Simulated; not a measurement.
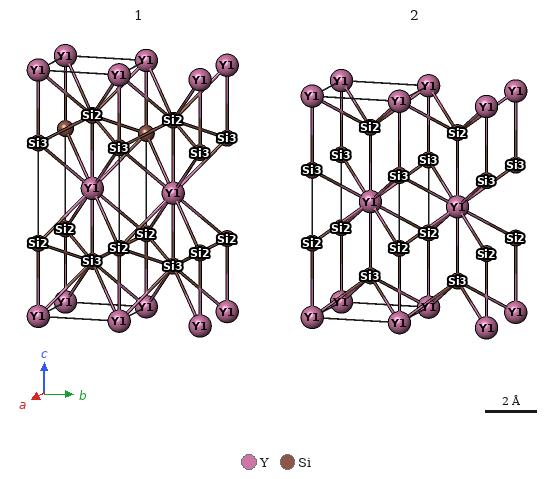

Two geometries of solid YSi$_{2}$ (built on the MoSi2 type), drawn at one scale. One is the start of a relaxation, the other its converged end. The picture is a ball-and-stick view of the conventional cell (2 times the calculation's cell), repeated 1 × 2 × 1 with one cell outlined, seen slightly off an axis. Lengths and directions refer to the drawn axes.

Theory: DFT PBE, scalar-relativistic, plane waves, PAW. (plane-wave cutoff 420 eV; k-point mesh 14 × 14 × 14; occupations gaussian; smearing width 0.05 eV; no spin polarisation; cell and atoms relaxed; force threshold 0.01 eV/Å; at most 60 steps)

Q: Which one is relaxed?

A: Structure 1 is the relaxed one. The largest moves relative to the cell, 0.39 Å, are those of Si2 and Si3. Si2 goes along −c. Y stays in place. The drawn cell changes as follows: a = b 3.656 → 3.393 Å (−7.2 %), c 8.947 → 9.956 Å (+11.3 %); the volume changes by −4.1 %. Some distances before and after: Si2–Si3 2.947 → 4.056 Å, Si2–Si3 (another image) 3.002 → 2.570 Å, Y1–Y1 3.656 → 3.393 Å, Y1–Si2 2.975 → 3.142 Å. Among the angles between lasting bonds that change: Y1–Si2–Y1 120.6° → 99.6°, Y1–Si2–Y1 119.7° → 130.2°, Y1–Si2–Y1 75.8° → 65.4°. The space group stays I4/mmm (No. 139). After 8 accepted moves (10 points after the start) the energy has fallen by 321 meV per atom. The largest force component goes from 0.69 to 0.00064 eV/Å. Pressure: 1.85 GPa at the start and 0.00 GPa at the end. The SCF was repeated twice at an unchanged geometry on a basis and grid sized afresh for the cell, which shifted the energy by 0.3 meV per atom at most.

The PBE cell relaxation behind this (3 atoms in its input) took 66 s of wall time on 2 threads of Arm Neoverse V2, with a peak memory of 0.52 GiB. Launch command: `dft run input.yaml --threads 2 --pin off --max-ram 2662MiB --backend cpu --events-out ev --progress --plain --runs-dir out`. The host was shared with other jobs. The program was a development build.
